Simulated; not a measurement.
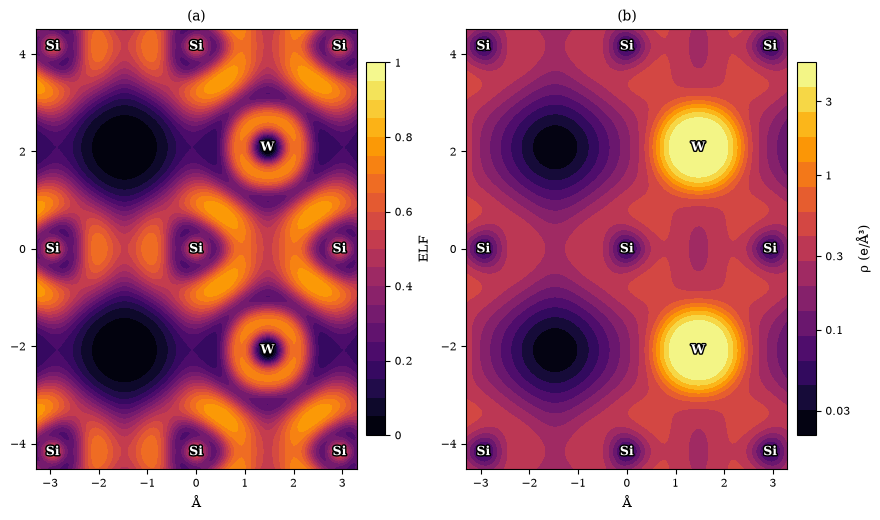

Figure 1: Si$_{2}$W. (a) ELF; (b) valence electron density on the (011) plane of the conventional cell.

Space group Fm-3m; a structure generated by program, which may or may not match a known phase.

These are results of DFT PBE, scalar-relativistic, plane waves, PAW, not measurements.

In a PAW calculation such maps are meaningful between the atoms, not at the nuclei.

```cif
data_structure
_symmetry_space_group_name_H-M 'P 1'
_symmetry_Int_Tables_number 1
_cell_length_a 5.8903
_cell_length_b 5.8903
_cell_length_c 5.8903
_cell_angle_alpha 90.000
_cell_angle_beta 90.000
_cell_angle_gamma 90.000
_cell_volume 204.36
loop_
_atom_site_label
_atom_site_type_symbol
_atom_site_fract_x
_atom_site_fract_y
_atom_site_fract_z
_atom_site_occupancy
Si1 Si 0.25000 0.25000 0.25000 1
Si2 Si 0.75000 0.75000 0.25000 1
Si3 Si 0.75000 0.25000 0.75000 1
Si4 Si 0.25000 0.75000 0.75000 1
Si5 Si 0.75000 0.25000 0.25000 1
Si6 Si 0.25000 0.75000 0.25000 1
Si7 Si 0.25000 0.25000 0.75000 1
Si8 Si 0.75000 0.75000 0.75000 1
W1 W 0.00000 0.00000 0.00000 1
W2 W 0.50000 0.50000 0.00000 1
W3 W 0.50000 0.00000 0.50000 1
W4 W 0.00000 0.50000 0.50000 1
```

**What do the fields say about this system?**

- Atoms in the plane: Si and W.
- Si–W (2.55 Å): the density is about 0.47 e/Å³ at the midpoint; the ELF peaks at about 0.80 in the valence shell of Si, 0.9 Å from its nucleus, and is about 0.50 at the midpoint.
- Between the atoms the lowest density in this plane is 0.02 e/Å³.
- The features right at W lie inside the PAW spheres, where the map follows smoothed inner orbitals and isn't to be read closely.

**Which way does charge flow, and how much by Bader's partition?**

Electrons move from Si towards W. Bader charges: Si +0.12 and W −0.23 e.

**Metal or insulator at this level of theory?**

It has no gap at the Fermi level at this level of theory.

Time and hardware: the PBE single point behind this (3 atoms in its input) took 29 s (wall time) on one thread of Intel Xeon 6975P-C (Granite Rapids), with a peak memory of 0.43 GiB. Command: `dft run input.yaml --threads 1 --pin off --max-ram 2048MiB --backend cpu --events-out ev --progress --plain --runs-dir out`. The host was shared, and the program was a development build.
